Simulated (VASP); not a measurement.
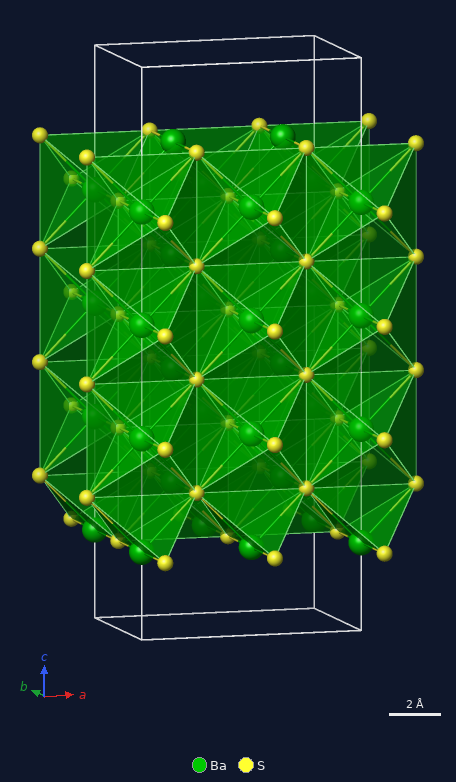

*The input geometry (polyhedral view of the 2 × 1 repeat of the cell, with the vacuum cut short, seen slightly off an axis; polyhedra are completed across the faces of the cell).*

**Geometry relaxation of BaS (part 1 of 6)**

The run: geometry relaxation of BaS (slab, 16 atoms in the cell). Method and program: Kohn-Sham DFT of a periodic cell, PBE with D3(BJ), VASP PAW PBE potentials, recommended, no spin polarisation (VASP 6.6.1).

It belongs to a series of runs on one base structure; here: ladder = pbe-d3bj.

OSZICAR:
```
N       E                     dE             d eps       ncg     rms          rms(c)
DAV:   1     0.116529440453E+04    0.11653E+04   -0.50991E+04  1856   0.137E+03
DAV:   2     0.611819670343E+02   -0.11041E+04   -0.10734E+04  2688   0.285E+02
DAV:   3    -0.789851335324E+02   -0.14017E+03   -0.13909E+03  2256   0.107E+02
DAV:   4    -0.850454617005E+02   -0.60603E+01   -0.60510E+01  2536   0.231E+01
DAV:   5    -0.852952203792E+02   -0.24976E+00   -0.24968E+00  2824   0.428E+00    0.137E+01
RMM:   6    -0.794619880298E+02    0.58332E+01   -0.13248E+01  1863   0.641E+00    0.964E+00
RMM:   7    -0.791381907995E+02    0.32380E+00   -0.13222E+01  2103   0.575E+00    0.622E+00
RMM:   8    -0.791481325934E+02   -0.99418E-02   -0.42860E+00  1897   0.424E+00    0.181E+00
RMM:   9    -0.789189501218E+02    0.22918E+00   -0.82871E-01  2089   0.219E+00    0.953E-01
RMM:  10    -0.789513186806E+02   -0.32369E-01   -0.41744E-01  2705   0.101E+00    0.611E-01
RMM:  11    -0.789517465979E+02   -0.42792E-03   -0.78804E-02  2537   0.671E-01    0.245E-01
RMM:  12    -0.789542186900E+02   -0.24721E-02   -0.37337E-02  2754   0.375E-01    0.161E-01
RMM:  13    -0.789564062862E+02   -0.21876E-02   -0.12058E-02  2933   0.209E-01    0.142E-01
RMM:  14    -0.789576518605E+02   -0.12456E-02   -0.46112E-03  2902   0.138E-01    0.115E-01
RMM:  15    -0.789588057007E+02   -0.11538E-02   -0.40450E-03  2860   0.123E-01    0.487E-02
RMM:  16    -0.789595732631E+02   -0.76756E-03   -0.21323E-03  2983   0.805E-02    0.379E-02
RMM:  17    -0.789600415209E+02   -0.46826E-03   -0.81974E-04  2927   0.587E-02    0.296E-02
RMM:  18    -0.789605155929E+02   -0.47407E-03   -0.51925E-04  2875   0.411E-02    0.170E-02
RMM:  19    -0.789612331935E+02   -0.71760E-03   -0.27141E-04  2871   0.294E-02    0.122E-02
RMM:  20    -0.789616768519E+02   -0.44366E-03   -0.16780E-04  2897   0.203E-02    0.156E-02
RMM:  21    -0.789619112984E+02   -0.23445E-03   -0.82554E-05  2745   0.140E-02    0.831E-03
RMM:  22    -0.789619769404E+02   -0.65642E-04   -0.49033E-05  2674   0.923E-03    0.381E-03
RMM:  23    -0.789620213238E+02   -0.44383E-04   -0.23074E-05  2647   0.777E-03    0.362E-03
RMM:  24    -0.789620272418E+02   -0.59179E-05   -0.94282E-06  2522   0.488E-03    0.273E-03
RMM:  25    -0.789620283796E+02   -0.11379E-05   -0.43871E-06  2119   0.334E-03    0.242E-03
RMM:  26    -0.789620285527E+02   -0.17303E-06   -0.21652E-06  2104   0.253E-03    0.152E-03
RMM:  27    -0.789620285738E+02   -0.21100E-07   -0.12843E-06  1878   0.190E-03    0.665E-04
RMM:  28    -0.789620286573E+02   -0.83546E-07   -0.38495E-07  1216   0.120E-03
   1 F= -.82745485E+02 E0= -.82745485E+02  d E =-.827455E+02
       N       E                     dE             d eps       ncg     rms          rms(c)
DAV:   1    -0.790128315022E+02   -0.50803E-01   -0.63397E+00  2064   0.638E+00    0.130E+00
RMM:   2    -0.790352936007E+02   -0.22462E-01   -0.26735E-01  1868   0.150E+00    0.214E-01
RMM:   3    -0.790377371333E+02   -0.24435E-02   -0.36702E-02  2283   0.555E-01    0.315E-01
RMM:   4    -0.790378720067E+02   -0.13487E-03   -0.79080E-03  2825   0.218E-01    0.180E-01
RMM:   5    -0.790380894074E+02   -0.21740E-03   -0.25069E-03  2903   0.110E-01    0.433E-02
RMM:   6    -0.790381877643E+02   -0.98357E-04   -0.74066E-04  3012   0.587E-02    0.196E-02
RMM:   7    -0.790382390821E+02   -0.51318E-04   -0.33421E-04  3078   0.375E-02    0.794E-03
RMM:   8    -0.790382680137E+02   -0.28932E-04   -0.15177E-04  3002   0.251E-02    0.767E-03
RMM:   9    -0.790382864399E+02   -0.18426E-04   -0.80642E-05  2957   0.181E-02    0.375E-03
RMM:  10    -0.790382970227E+02   -0.10583E-04   -0.43988E-05  2897   0.126E-02    0.203E-03
RMM:  11    -0.790383018982E+02   -0.48756E-05   -0.18234E-05  2780   0.848E-03    0.105E-03
RMM:  12    -0.790383053916E+02   -0.34934E-05   -0.85313E-06  2561   0.572E-03    0.508E-04
RMM:  13    -0.790383074467E+02   -0.20550E-05   -0.45669E-06  2204   0.404E-03    0.274E-04
RMM:  14    -0.790383088397E+02   -0.13930E-05   -0.22537E-06  2128   0.292E-03    0.171E-04
RMM:  15    -0.790383096969E+02   -0.85717E-06   -0.13044E-06  1816   0.210E-03    0.140E-04
RMM:  16    -0.790383106096E+02   -0.91266E-06   -0.69334E-07  1605   0.159E-03    0.154E-04
RMM:  17    -0.790383110238E+02   -0.41422E-06   -0.45782E-07  1234   0.116E-03    0.115E-04
RMM:  18    -0.790383113235E+02   -0.29974E-06   -0.17326E-07  1082   0.870E-04    0.743E-05
RMM:  19    -0.790383115734E+02   -0.24989E-06   -0.19477E-07   966   0.713E-04    0.877E-05
RMM:  20    -0.790383116084E+02   -0.35032E-07   -0.82539E-08   793   0.545E-04
   2 F= -.82822746E+02 E0= -.82822746E+02  d E =-.772617E-01
       N       E                     dE             d eps       ncg     rms          rms(c)
DAV:   1    -0.789616057823E+02    0.76706E-01   -0.55727E+01  1888   0.192E+01    0.504E+00
RMM:   2    -0.791165682938E+02   -0.15496E+00   -0.19221E+00  1852   0.442E+00    0.728E-01
RMM:   3    -0.791350823917E+02   -0.18514E-01   -0.27773E-01  2350   0.162E+00    0.122E+00
RMM:   4    -0.791364452001E+02   -0.13628E-02   -0.64246E-02  2794   0.635E-01    0.750E-01
RMM:   5    -0.791382138014E+02   -0.17686E-02   -0.21110E-02  2842   0.332E-01    0.157E-01
RMM:   6    -0.791390239688E+02   -0.81017E-03   -0.63733E-03  2934   0.177E-01    0.723E-02
RMM:   7    -0.791394778858E+02   -0.45392E-03   -0.28203E-03  2960   0.110E-01    0.339E-02
RMM:   8    -0.791396870970E+02   -0.20921E-03   -0.11563E-03  2955   0.706E-02    0.297E-02
RMM:   9    -0.791398172263E+02   -0.13013E-03   -0.62253E-04  2869   0.517E-02    0.106E-02
RMM:  10    -0.791398960700E+02   -0.78844E-04   -0.32458E-04  2936   0.360E-02    0.474E-03
RMM:  11    -0.791399271046E+02   -0.31035E-04   -0.15703E-04  2885   0.245E-02    0.406E-03
RMM:  12    -0.791399477962E+02   -0.20692E-04   -0.72439E-05  2754   0.170E-02    0.135E-03
RMM:  13    -0.791399612098E+02   -0.13414E-04   -0.40747E-05  2720   0.125E-02    0.144E-03
RMM:  14    -0.791399637375E+02   -0.25277E-05   -0.18209E-05  2594   0.806E-03    0.184E-03
RMM:  15    -0.791399680317E+02   -0.42942E-05   -0.10306E-05  2554   0.615E-03    0.658E-04
RMM:  16    -0.791399708181E+02   -0.27863E-05   -0.50659E-06  2252   0.422E-03    0.929E-04
RMM:  17    -0.791399724574E+02   -0.16393E-05   -0.26741E-06  1948   0.301E-03    0.568E-04
RMM:  18    -0.791399733316E+02   -0.87417E-06   -0.13940E-06  1810   0.216E-03    0.312E-04
RMM:  19    -0.791399738892E+02   -0.55759E-06   -0.77931E-07  1498   0.157E-03    0.389E-04
RMM:  20    -0.791399742366E+02   -0.34740E-06   -0.37282E-07  1303   0.114E-03    0.262E-04
RMM:  21    -0.791399743580E+02   -0.12144E-06   -0.24641E-07  1050   0.855E-04    0.266E-04
RMM:  22    -0.791399744454E+02   -0.87399E-07   -0.11351E-07   914   0.632E-04
   3 F= -.82927264E+02 E0= -.82927264E+02  d E =-.181779E+00
       N       E                     dE             d eps       ncg     rms          rms(c)
DAV:   1    -0.791397509643E+02    0.22339E-03   -0.39537E-02  2056   0.512E-01    0.102E-01
RMM:   2    -0.791398642217E+02   -0.11326E-03   -0.14123E-03  1864   0.116E-01    0.170E-02
RMM:   3    -0.791398758290E+02   -0.11607E-04   -0.19418E-04  2348   0.420E-02    0.241E-02
RMM:   4    -0.791398755565E+02    0.27246E-06   -0.46278E-05  2668   0.173E-02    0.823E-03
RMM:   5    -0.791398772025E+02   -0.16459E-05   -0.14921E-05  2799   0.882E-03    0.332E-03
RMM:   6    -0.791398777351E+02   -0.53260E-06   -0.45715E-06  2643   0.485E-03    0.152E-03
RMM:   7    -0.791398780116E+02   -0.27647E-06   -0.20374E-06  2322   0.304E-03    0.636E-04
RMM:   8    -0.791398781971E+02   -0.18555E-06   -0.83694E-07  1622   0.183E-03    0.538E-04
RMM:   9    -0.791398783999E+02   -0.20284E-06   -0.46327E-07  1410   0.129E-03    0.358E-04
RMM:  10    -0.791398784389E+02   -0.38934E-07   -0.16308E-07  1084   0.878E-04
   4 F= -.82927242E+02 E0= -.82927242E+02  d E =-.181757E+00
       N       E                     dE             d eps       ncg     rms          rms(c)
DAV:   1    -0.791406629901E+02   -0.78459E-03   -0.27985E-01  1940   0.126E+00    0.333E-01
RMM:   2    -0.791414661738E+02   -0.80318E-03   -0.10553E-02  1824   0.309E-01    0.371E-02
RMM:   3    -0.791415556715E+02   -0.89498E-04   -0.18503E-03  2183   0.118E-01    0.951E-02
RMM:   4    -0.791415360340E+02    0.19637E-04   -0.30663E-04  2607   0.402E-02    0.576E-02
RMM:   5    -0.791415209880E+02    0.15046E-04   -0.20629E-04  2394   0.279E-02    0.161E-02
RMM:   6    -0.791415211733E+02   -0.18526E-06   -0.31221E-05  2735   0.138E-02    0.757E-03
RMM:   7    -0.791415223510E+02   -0.11777E-05   -0.17475E-05  2626   0.831E-03    0.407E-03
RMM:   8    -0.791415230500E+02   -0.69897E-06   -0.49758E-06  2480   0.474E-03    0.192E-03
RMM:   9    -0.791415242465E+02   -0.11966E-05   -0.22264E-06  2223   0.309E-03    0.106E-03
RMM:  10    -0.791415251701E+02   -0.92362E-06   -0.11117E-06  1786   0.197E-03    0.538E-04
RMM:  11    -0.791415256425E+02   -0.47242E-06   -0.54627E-07  1438   0.136E-03    0.453E-04
RMM:  12    -0.791415257034E+02   -0.60878E-07   -0.22830E-07  1163   0.946E-04
   5 F= -.82929494E+02 E0= -.82929494E+02  d E =-.225142E-02
       N       E                     dE             d eps       ncg     rms          rms(c)
DAV:   1    -0.791399153275E+02    0.16103E-02   -0.63944E-01  1916   0.191E+00    0.509E-01
RMM:   2    -0.791417501942E+02   -0.18349E-02   -0.24072E-02  1824   0.468E-01    0.559E-02
RMM:   3    -0.791419543256E+02   -0.20413E-03   -0.42153E-03  2176   0.178E-01    0.145E-01
RMM:   4    -0.791419115037E+02    0.42822E-04   -0.70248E-04  2618   0.608E-02    0.905E-02
RMM:   5    -0.791418740192E+02    0.37484E-04   -0.49469E-04  2380   0.429E-02    0.249E-02
RMM:   6    -0.791418727784E+02    0.12408E-05   -0.68237E-05  2767   0.209E-02    0.116E-02
RMM:   7    -0.791418744110E+02   -0.16326E-05   -0.41945E-05  2694   0.130E-02    0.649E-03
RMM:   8    -0.791418756678E+02   -0.12568E-05   -0.12081E-05  2664   0.749E-03    0.279E-03
RMM:   9    -0.791418776792E+02   -0.20114E-05   -0.50427E-06  2494   0.476E-03    0.169E-03
RMM:  10    -0.791418793788E+02   -0.16997E-05   -0.27097E-06  2189   0.312E-03    0.937E-04
RMM:  11    -0.791418800584E+02   -0.67954E-06   -0.12062E-06  1759   0.202E-03    0.658E-04
RMM:  12    -0.791418802944E+02   -0.23599E-06   -0.52306E-07  1445   0.138E-03    0.598E-04
RMM:  13    -0.791418804222E+02   -0.12785E-06   -0.49948E-07  1490   0.121E-03    0.328E-04
RMM:  14    -0.791418807417E+02   -0.31952E-06   -0.10929E-07   921   0.721E-04    0.152E-04
RMM:  15    -0.791418811708E+02   -0.42911E-06   -0.15885E-07   912   0.625E-04    0.167E-04
RMM:  16    -0.791418817438E+02   -0.57292E-06   -0.62865E-08   694   0.482E-04    0.925E-05
RMM:  17    -0.791418820530E+02   -0.30925E-06   -0.64223E-08   672   0.426E-04    0.108E-04
RMM:  18    -0.791418821617E+02   -0.10870E-06   -0.26560E-08   514   0.367E-04    0.464E-05
RMM:  19    -0.791418822196E+02   -0.57928E-07   -0.38917E-08   502   0.344E-04
   6 F= -.82930773E+02 E0= -.82930773E+02  d E =-.353044E-02
       N       E                     dE             d eps       ncg     rms          rms(c)
DAV:   1    -0.791413563201E+02    0.52584E-03   -0.24781E-01  1896   0.124E+00    0.210E-01
RMM:   2    -0.791418974709E+02   -0.54115E-03   -0.72134E-03  1828   0.268E-01    0.382E-02
RMM:   3    -0.791419877465E+02   -0.90276E-04   -0.12254E-03  2348   0.984E-02    0.655E-02
RMM:   4    -0.791419784866E+02    0.92599E-05   -0.18905E-04  2713   0.352E-02    0.345E-02
RMM:   5    -0.791419830126E+02   -0.45260E-05   -0.12041E-04  2681   0.242E-02    0.120E-02
RMM:   6    -0.791419828627E+02    0.14995E-06   -0.36779E-05  2683   0.143E-02    0.384E-03
RMM:   7    -0.791419845964E+02   -0.17338E-05   -0.16396E-05  2753   0.870E-03    0.216E-03
RMM:   8    -0.791419852760E+02   -0.67957E-06   -0.58181E-06  2576   0.509E-03    0.161E-03
RMM:   9    -0.791419858264E+02   -0.55035E-06   -0.34000E-06  2180   0.352E-03    0.135E-03
RMM:  10    -0.791419860787E+02   -0.25232E-06   -0.12941E-06  1761   0.229E-03    0.703E-04
RMM:  11    -0.791419862380E+02   -0.15934E-06   -0.98903E-07  1712   0.187E-03    0.356E-04
RMM:  12    -0.791419862579E+02   -0.19888E-07   -0.33587E-07  1259   0.119E-03
   7 F= -.82931728E+02 E0= -.82931728E+02  d E =-.954864E-03
       N       E                     dE             d eps       ncg     rms          rms(c)
DAV:   1    -0.791404069241E+02    0.15793E-02   -0.34724E-01  1860   0.147E+00    0.248E-01
RMM:   2    -0.791411642730E+02   -0.75735E-03   -0.10099E-02  1830   0.317E-01    0.451E-02
RMM:   3    -0.791412912082E+02   -0.12694E-03   -0.17216E-03  2359   0.116E-01    0.778E-02
RMM:   4    -0.791412786804E+02    0.12528E-04   -0.26617E-04  2720   0.416E-02    0.407E-02
RMM:   5    -0.791412852434E+02   -0.65630E-05   -0.17100E-04  2679   0.289E-02    0.143E-02
RMM:   6    -0.791412848193E+02    0.42406E-06   -0.52669E-05  2679   0.171E-02    0.455E-03
RMM:   7    -0.791412872679E+02   -0.24486E-05   -0.23619E-05  2781   0.104E-02    0.257E-03
RMM:   8    -0.791412881951E+02   -0.92714E-06   -0.82939E-06  2619   0.607E-03    0.196E-03
RMM:   9    -0.791412889308E+02   -0.73575E-06   -0.48873E-06  2351   0.424E-03    0.168E-03
RMM:  10    -0.791412892483E+02   -0.31747E-06   -0.19038E-06  1932   0.274E-03    0.876E-04
RMM:  11    -0.791412894273E+02   -0.17898E-06   -0.13205E-06  1839   0.222E-03    0.452E-04
RMM:  12    -0.791412894548E+02   -0.27540E-07   -0.42657E-07  1354   0.139E-03
   8 F= -.82932040E+02 E0= -.82932040E+02  d E =-.126749E-02
       N       E                     dE             d eps       ncg     rms          rms(c)
DAV:   1    -0.791414177635E+02   -0.12834E-03   -0.60403E-03  2068   0.193E-01    0.328E-02
RMM:   2    -0.791414307072E+02   -0.12944E-04   -0.17248E-04  1824   0.417E-02    0.605E-03
RMM:   3    -0.791414328435E+02   -0.21363E-05   -0.29061E-05  2265   0.152E-02    0.100E-02
RMM:   4    -0.791414325680E+02    0.27551E-06   -0.45547E-06  2397   0.542E-03    0.528E-03
RMM:   5    -0.791414326065E+02   -0.38438E-07   -0.31575E-06  2122   0.372E-03    0.181E-03
RMM:   6    -0.791414325997E+02    0.67448E-08   -0.82826E-07  1644   0.197E-03
   9 F= -.82932050E+02 E0= -.82932050E+02  d E =-.127780E-02
       N       E                     dE             d eps       ncg     rms          rms(c)
DAV:   1    -0.791409092191E+02    0.52339E-03   -0.11303E-01  1864   0.860E-01    0.134E-01
RMM:   2    -0.791411468894E+02   -0.23767E-03   -0.32155E-03  1836   0.181E-01    0.246E-02
RMM:   3    -0.791411842972E+02   -0.37408E-04   -0.54049E-04  2401   0.666E-02    0.415E-02
RMM:   4    -0.791411830881E+02    0.12091E-05   -0.10039E-04  2552   0.268E-02    0.105E-02
RMM:   5    -0.791411864433E+02   -0.33552E-05   -0.40596E-05  2738   0.145E-02    0.530E-03
RMM:   6    -0.791411874522E+02   -0.10089E-05   -0.13088E-05  2486   0.861E-03    0.377E-03
RMM:   7    -0.791411880064E+02   -0.55422E-06   -0.50797E-06  2454   0.522E-03    0.135E-03
RMM:   8    -0.791411883865E+02   -0.38001E-06   -0.20434E-06  1894   0.295E-03    0.986E-04
RMM:   9    -0.791411887080E+02   -0.32159E-06   -0.12102E-06  1772   0.215E-03    0.510E-04
RMM:  10    -0.791411889638E+02   -0.25573E-06   -0.54157E-07  1533   0.143E-03    0.221E-04
RMM:  11    -0.791411890236E+02   -0.59819E-07   -0.41898E-07  1247   0.107E-03
  10 F= -.82932382E+02 E0= -.82932382E+02  d E =-.331662E-03
       N       E                     dE             d eps       ncg     rms          rms(c)
DAV:   1    -0.791402506099E+02    0.93835E-03   -0.14788E-01  1860   0.983E-01    0.154E-01
RMM:   2    -0.791405631407E+02   -0.31253E-03   -0.42269E-03  1836   0.207E-01    0.280E-02
RMM:   3    -0.791406125004E+02   -0.49360E-04   -0.71147E-04  2399   0.763E-02    0.475E-02
RMM:   4    -0.791406111856E+02    0.13148E-05   -0.13342E-04  2566   0.308E-02    0.120E-02
RMM:   5    -0.791406156424E+02   -0.44567E-05   -0.53746E-05  2764   0.167E-02    0.598E-03
RMM:   6    -0.791406168730E+02   -0.12306E-05   -0.16991E-05  2534   0.981E-03    0.419E-03
RMM:   7    -0.791406175821E+02   -0.70905E-06   -0.65757E-06  2540   0.592E-03    0.161E-03
RMM:   8    -0.791406180509E+02   -0.46882E-06   -0.26731E-06  1993   0.338E-03    0.112E-03
RMM:   9    -0.791406184282E+02   -0.37734E-06   -0.15144E-06  1829   0.243E-03    0.550E-04
RMM:  10    -0.791406187141E+02   -0.28585E-06   -0.69319E-07  1615   0.163E-03    0.253E-04
RMM:  11    -0.791406187778E+02   -0.63755E-07   -0.49724E-07  1353   0.122E-03
  11 F= -.82932471E+02 E0= -.82932471E+02  d E =-.420346E-03
       N       E                     dE             d eps       ncg     rms          rms(c)
DAV:   1    -0.791395692651E+02    0.10494E-02   -0.15732E-01  1856   0.100E+00    0.163E-01
RMM:   2    -0.791399289681E+02   -0.35970E-03   -0.46171E-03  1824   0.213E-01    0.303E-02
RMM:   3    -0.791400040698E+02   -0.75102E-04   -0.85807E-04  2298   0.791E-02    0.566E-02
RMM:   4    -0.791400007508E+02    0.33190E-05   -0.11696E-04  2610   0.277E-02    0.231E-02
```

Time and hardware: the PBE+D3(BJ) relaxation behind this (16 atoms in its input) took 3 h of wall time on one MPI rank of Intel Xeon 6975P-C (Granite Rapids). Command: `mpirun -np 1 vasp_std > vasp.out`. The host was shared with other jobs, which can slow a run.
